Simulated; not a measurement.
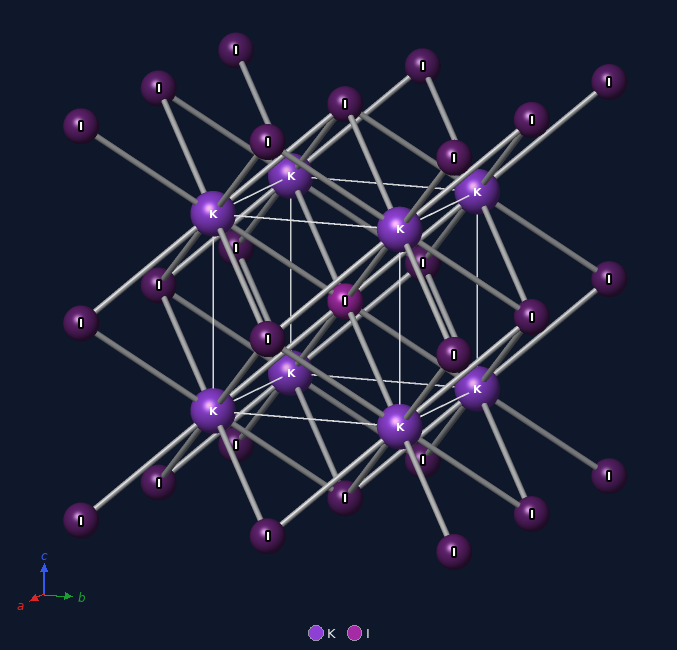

Ball-and-stick representation of a periodic structure, projected slightly off an axis. The parallelepiped is the unit cell. Atoms of adjacent cells appear where they bond to atoms in the box, in fainter colours.

KI, a = 4.291 Å, b = 4.291 Å, c = 4.275 Å, α = 90.00°, β = 90.00°, γ = 90.00°. Strictly the space group is P4/mmm (No. 123, within 0.01 Å). It is a distorted form of a primitive cubic structure, space group Pm-3m (No. 221) within 0.25 Å: caesium chloride (CsCl, B2) type. It goes back to a structure type filled with these elements by a generator (whether the compound takes this form wasn't checked). The cell was then strained or its atoms displaced on purpose. The program was used for an electronic-structure calculation on it.

This one geometry was computed with an electronic-structure code (DFT, plane waves, PAW) at three levels of theory: HSE06, PBE and r2SCAN. It was relaxed with r2SCAN and then strained.

### How does the band gap change with the level of theory?

PBE: a gap of 3.33 eV, indirect; r2SCAN: a gap of 4.04 eV, indirect; HSE06: a gap of 4.31 eV, indirect.

### Collect the results in a table.

| level | cutoff (eV) | k-mesh of the run's cell | gap (eV) | pressure (GPa) |
| --- | --- | --- | --- | --- |
| HSE06 | 420 | 4×4×4 | 4.31 | 0.4 |
| PBE | 420 | 6×6×6 | 3.33 | 0.5 |
| r2SCAN | 500 | 6×6×6 | 4.04 | 0.1 |

Gaps are taken on the k-mesh, the band path or extra points of each run.

Wall-clock times with 2 atoms in the input: PBE single point, 3.6 s; r2SCAN single point, 6.9 s; HSE06 single point, 56 s. They ran on 4 threads (processor not recorded). Launch command: `dft run input.yaml --threads 4 --pin off --max-ram 3686MiB --backend cpu --events-out ev --progress --plain --runs-dir out`. This isn't a like-for-like benchmark. The program was a development build.
